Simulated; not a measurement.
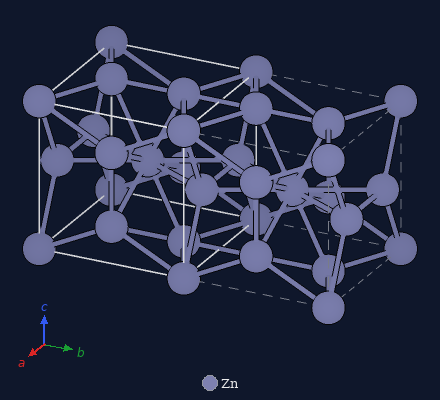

Zn (Pm-3n, No. 223): a calculation's starting geometry; the starting structure was generated, so it need not be a known form of this composition.

```
CELL_PARAMETERS angstrom
5.04268 0.00000 0.00000
0.00000 5.04268 0.00000
0.00000 0.00000 5.04268
ATOMIC_POSITIONS crystal
Zn 0.00000 0.00000 0.00000
Zn 0.50000 0.50000 0.50000
Zn 0.25000 0.00000 0.50000
Zn 0.75000 0.00000 0.50000
Zn 0.50000 0.25000 0.00000
Zn 0.50000 0.75000 0.00000
Zn 0.00000 0.50000 0.25000
Zn 0.00000 0.50000 0.75000
```

### What will a dark-field STEM-like image along [211] show? Simulated incoherent Z contrast: every atom adds Z^1.6 spread by a probe of 0.50 Å full width; channelling and multiple scattering are left out. The probe carries 25 % of its weight in a tail 2.5 times as wide. Shot noise was added.

The columns repeat on a rectangular net of 2.91 × 3.57 Å (plane group p2mg). The brightest columns hold 2 Zn per repeat; in falling brightness follow 1 Zn (about 50 %). Brightness is counted from the darkest point of the image. The closest visible columns (Zn and Zn) are 0.89 Å apart in projection. Along the beam the structure repeats every 12.35 Å (by the cell; the image doesn't show it).

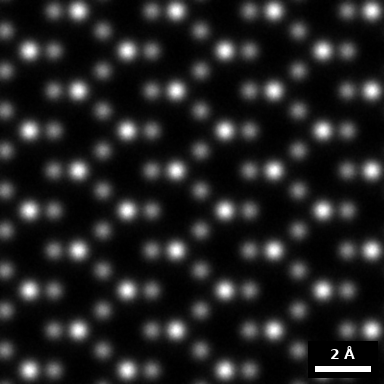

The simulated image.

Timing: the calculation behind this (8 atoms in its input) took 1.9 s (wall time) on 4 threads of Arm Neoverse V2, with a peak memory of 0.51 GiB. Command: `dft run input.yaml --threads 4 --pin off --max-ram 8192MiB --backend cpu --events-out ev --progress --plain --runs-dir out`. The host was shared, so the time is rough. The program was a development build.
